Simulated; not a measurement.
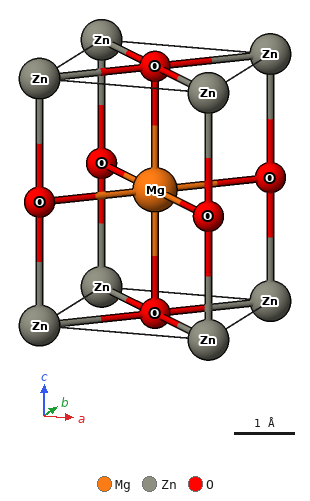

Phonons of a crystal of MgZnO2 (a generated structure), at the zone centre. Style: ball-and-stick. Shown: the cell of the calculation, slightly off an axis.

Theory: DFT PBE, scalar-relativistic, plane waves, PAW.

The input:
```yaml
crystal:
  lattice:
    - [3.0393668983, 0.0, 0.0]
    - [0.0, 3.0393668983, 0.0]
    - [0.0, 0.0, 4.2883886363]
  atoms:
    - { symbol: Mg, position: [0.5, 0.5, 0.5] }
    - { symbol: Zn, position: [0.0, 0.0, 0.0] }
    - { symbol: O, position: [0.0, 0.0, 0.5] }
    - { symbol: O, position: [0.5, 0.5, 0.0] }
basis:
  ecutwfc: 420
kpoints:
  mp_grid: { grid: [10, 10, 6] }
hamiltonian:
  xc: pbe
scf:
  occupations: { method: fixed }
output:
  eigenvalues: true
phonons:
  method: dfpt
  dielectric: true
  rigid_motions: translations
  eigenvectors: true
  qmesh: [2, 2, 2]
  temperatures: { t_max: 1000, t_step: 100 }
  qpath:
    path:
      - [[0.0, 0.0, 0.0], [0.0, 0.5, 0.0], [0.5, 0.5, 0.0], [0.0, 0.0, 0.0], [0.0, 0.0, 0.5], [0.0, 0.5, 0.5], [0.5, 0.5, 0.5], [0.0, 0.0, 0.5]]
      - [[0.0, 0.5, 0.0], [0.0, 0.5, 0.5]]
      - [[0.5, 0.5, 0.0], [0.5, 0.5, 0.5]]
    npoints: 8
```

Command:
```bash
dft run input.yaml --threads 1 --pin off --max-ram 3072MiB --backend cpu --events-out ev --progress --plain --runs-dir out
```

Frequencies are those without the non-analytic (LO–TO) term.

Give the spectrum at this point.

The calculation's cell holds 4 atoms, so there are 9 optical modes, in 6 levels. The optical modes span 3E_u + 3A₂u. No level is unstable.

```
level  symmetry  frequency (cm⁻¹)         activity
    1       E_u               175  infrared-active
    2       A₂u               232  infrared-active
    3       E_u               296  infrared-active
    4       A₂u               346  infrared-active
    5       E_u               374  infrared-active
    6       A₂u               478  infrared-active
```

The displacement patterns (one member of each degenerate set):

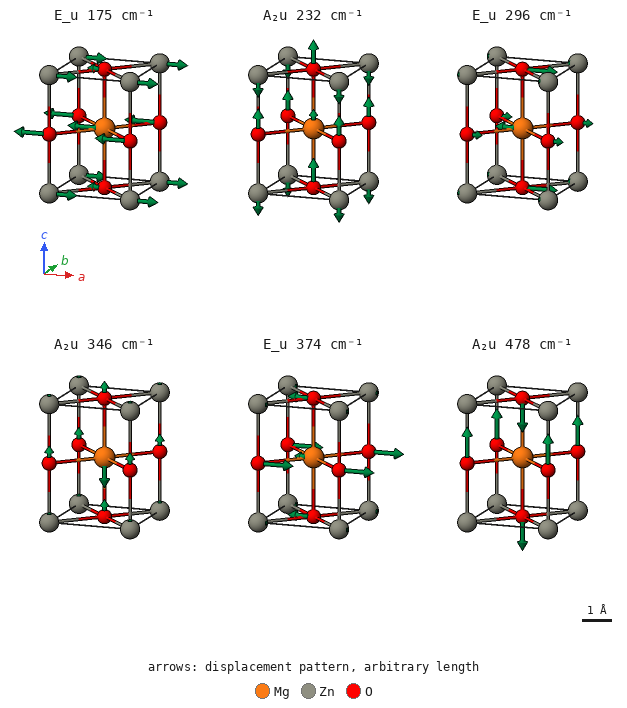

The PBE phonon run behind this took 7.6 min on one thread of Intel Xeon Platinum 8488C (Sapphire Rapids), with a peak memory of 1 GiB. The host was shared with other jobs. The program was a development build.
